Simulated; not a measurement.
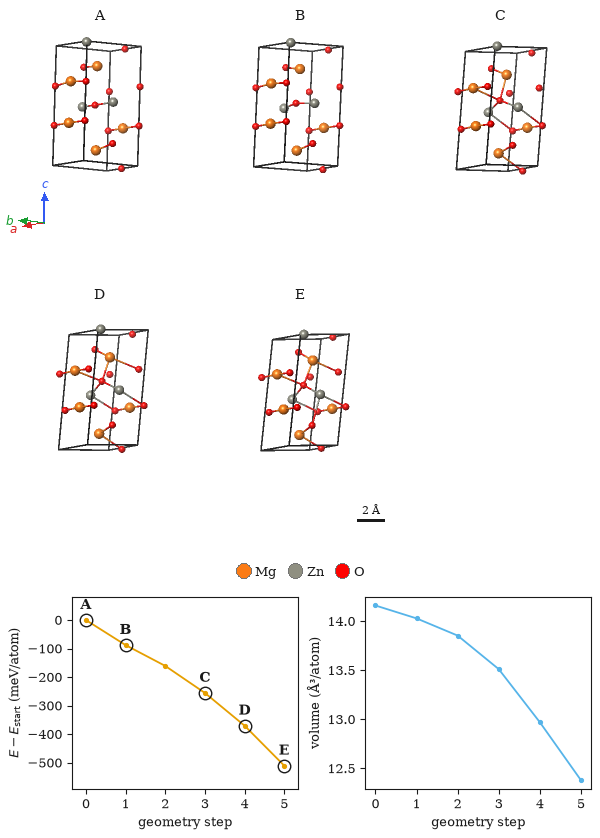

Frames of a relaxation of solid Mg₂ZnO₃ (a generated structure, set up in P1) (coarse preliminary run), marked on the history of the run. Style: ball-and-stick. Shown: the cell of the calculation, from a free direction.

All numbers below come from DFT PBE, scalar-relativistic, plane waves, PAW. (plane-wave cutoff 420 eV; k-point mesh 6 × 4 × 4; occupations gaussian; smearing width 0.2 eV; no spin polarisation; cell and atoms relaxed; force threshold 0.025 eV/Å; at most 60 steps)

**Describe the path.**

The run was cut off at its time limit before the relaxation converged, so the last structure is only a point on the way. After 5 geometry steps the energy has fallen by 510 meV per atom. Largest force component: 6.1 eV/Å at the start, 2 eV/Å at the end. The pressure goes from 0.98 to −0.49 GPa. The atom that moves furthest relative to the cell is a Mg atom (0.74 Å along [3 −1 0]). By element the largest moves are Mg 0.74 Å, O 0.71 Å, Zn 0.45 Å. Cell: a unchanged at 3.651 Å, b 5.173 → 4.964 Å (−4.0 %), c 9.004 → 8.504 Å (−5.6 %), α 92.2° → 103.2°, β 90.0° → 89.0°, γ 90.0° → 98.0°. Volume −12.6 %. Among the contacts that change: Mg–O 3.550 → 2.334 Å, Mg–O 2.929 → 1.969 Å, O–Zn 2.834 → 2.047 Å, Mg–O 3.118 → 2.337 Å. New near contacts form: Mg–O (2.74 → 2.03 Å), Mg–O (2.80 → 2.30 Å), Mg–O (2.93 → 1.97 Å), Mg–O (3.12 → 2.34 Å). Bond angles that change, for instance: O–Zn–O 162.9° → 127.9°, Zn–O–Zn 162.9° → 127.9°, O–Mg–O 164.1° → 133.4°. The space group stays P1 (No. 1). The run took 9.7 min on 1 thread of Intel(R) Xeon(R) Processor @ 2.70GHz (shared host), peak memory 0.67 GiB. From step 0 to 1: an O atom moves most (0.20 Å), volume −0.9 %, energy −87.7 meV per atom. From step 1 to 3: an O atom moves most (0.38 Å), volume −3.7 %, energy −168 meV per atom. From step 3 to 4: Mg and O atoms move most (0.20 Å), volume −4.0 %, energy −115 meV per atom. From step 4 to 5: Mg and O atoms move most (0.19 Å), volume −4.6 %, energy −140 meV per atom.
